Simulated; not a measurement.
System: Ga2AsP.

Input file:

```
crystal:
  lattice:
    - [4.46376374, -3.58541962, 0.0]
    - [4.46376374, 3.58541962, 0.0]
    - [0.0, 0.0, 5.36380376]
  atoms:
    - { symbol: Ga, position: [0.97013318, 0.68459005, 0.25] }
    - { symbol: Ga, position: [0.02986682, 0.31540995, 0.75] }
    - { symbol: Ga, position: [0.31540995, 0.02986682, 0.25] }
    - { symbol: Ga, position: [0.68459005, 0.97013318, 0.75] }
    - { symbol: As, position: [0.5, 0.5, 0.5] }
    - { symbol: As, position: [0.5, 0.5, 0.0] }
    - { symbol: P, position: [0.23949823, 0.76050177, 0.75] }
    - { symbol: P, position: [0.76050177, 0.23949823, 0.25] }
kpoints:
  mp_grid: { grid: [4, 4, 4] }
hamiltonian:
  xc: pbesol
scf:
  occupations: { method: fermi_dirac, width: 0.03 }
relax:
  f_tol: 0.01
  cell: {}
  max_steps: 120
output:
  write_density: true
  write_potential: true
  elf: true
  volumetric_format: npy
```

Command:

```sh
dft run input.yaml --threads 2 --pin off --max-ram 29491MiB --backend cpu --events-out ev --progress --plain --runs-dir out
```

Below, planes, directions and counts refer to the conventional cell (a = 7.31 Å, b = 7.41 Å, c = 5.43 Å, α = 90.00°, β = 90.00°, γ = 90.00°).

The fields are those of the relaxed geometry.

Space group Cmcm; a cell that goes back to a database of computed crystals (as listed there, or changed since), not necessarily the ambient phase; started from the Na2CuP-63 prototype, which need not be the ambient phase.

All numbers below come from an electronic-structure code, DFT, PBEsol, plane waves, PAW.

### Predict the valence pseudo-density and electron localisation function between the atoms.

As–As (2.72 Å): ρ is about 0.33 e/Å³ halfway; the ELF is about 0.45 at the midpoint.

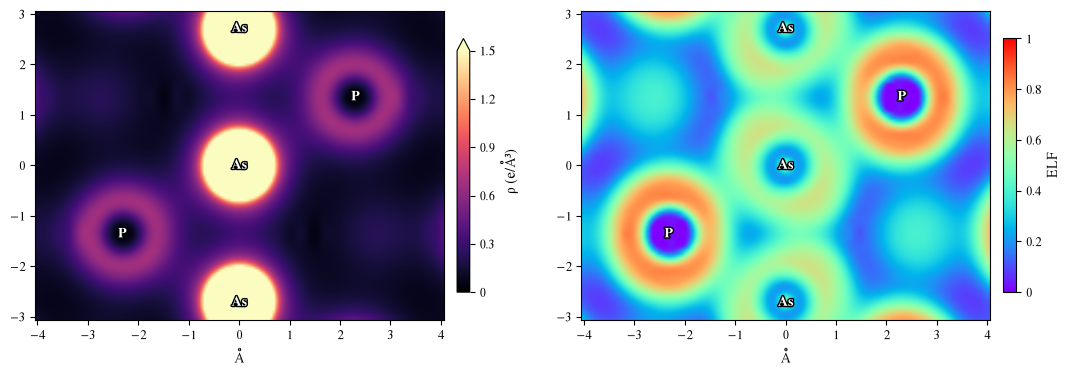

Computed valence pseudo-density and electron localisation function on the (100) plane of the conventional cell, in this order. 

Cost: the PBEsol relaxation behind this (8 atoms in its input) took 2 min (wall time) on 2 threads of AMD EPYC 7R13 (Zen 3), with a peak memory of 0.63 GiB. The host was shared, so the time is rough. The program was a development build.
